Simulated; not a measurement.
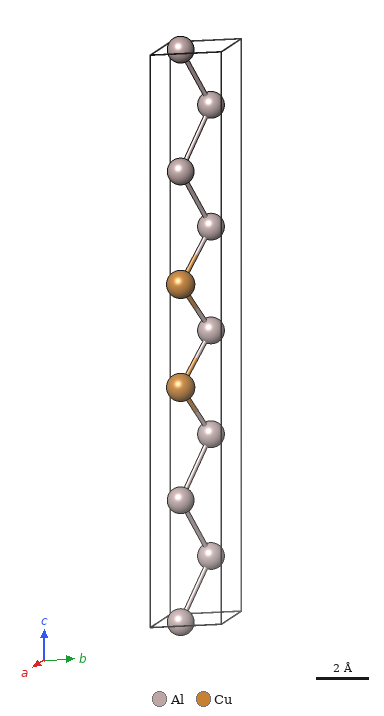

An orthographic ball-and-stick view of the structure, slightly off an axis. Lines trace the edges of the conventional unit cell. Cell: a = 2.82 Å, b = 2.82 Å, c = 22.43 Å, α = 90.00°, β = 90.00°, γ = 120.00°.

Source of the structure: a structure type filled with these elements by a generator (whether the compound takes this form wasn't checked). Earlier steps of the study, as a rule a relaxation of our own, may have changed the cell and positions, so they can lie some per cent off the listed ones. It was the input of a calculation with the program.

Q: Describe the arrangement of the atoms.

A: The material is Al4Cu. It belongs to space group P-6m2 (No. 187) and has a primitive hexagonal lattice. Content of the cell: 8 Al, 2 Cu (Z = 2). Taking every contact within bonding distance, one finds Al 12 and Cu 12.

Run with DFT r2SCAN, scalar-relativistic, plane waves, PAW and these settings: a kinetic-energy cutoff of 500 eV, an 18×18×2 k-point grid, Gaussian smearing of 0.1 eV, no spin polarisation.

Q: How large a gap does the method give, if there is one?

A: No gap: in this calculation bands cross the Fermi level.

Q: List the Bader charges.

A: Al -0.03 to +0.90 e; Cu -0.84 e.

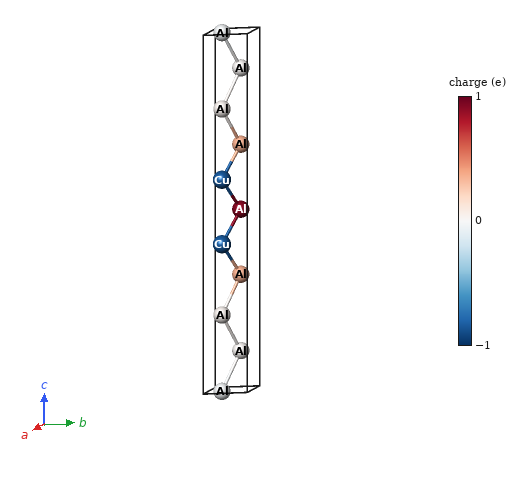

The atoms coloured by those charges. The run's cell of 10 atoms is drawn.

Q: Is this the optimised geometry for these settings?

A: No. The largest force is 0.04 eV/Å, on Al. The pressure is -3.4 GPa, so the cell would contract.

Time and hardware: the r2SCAN single point behind this (10 atoms in its input) took 1.9 min of wall time on 4 threads of Arm Neoverse V1, with a peak memory of 1.5 GiB. Launch command: `dft run input.yaml --threads 4 --pin off --max-ram 8192MiB --backend cpu --events-out ev --progress --plain --runs-dir out`. The host was shared with other jobs. The program was a development build.
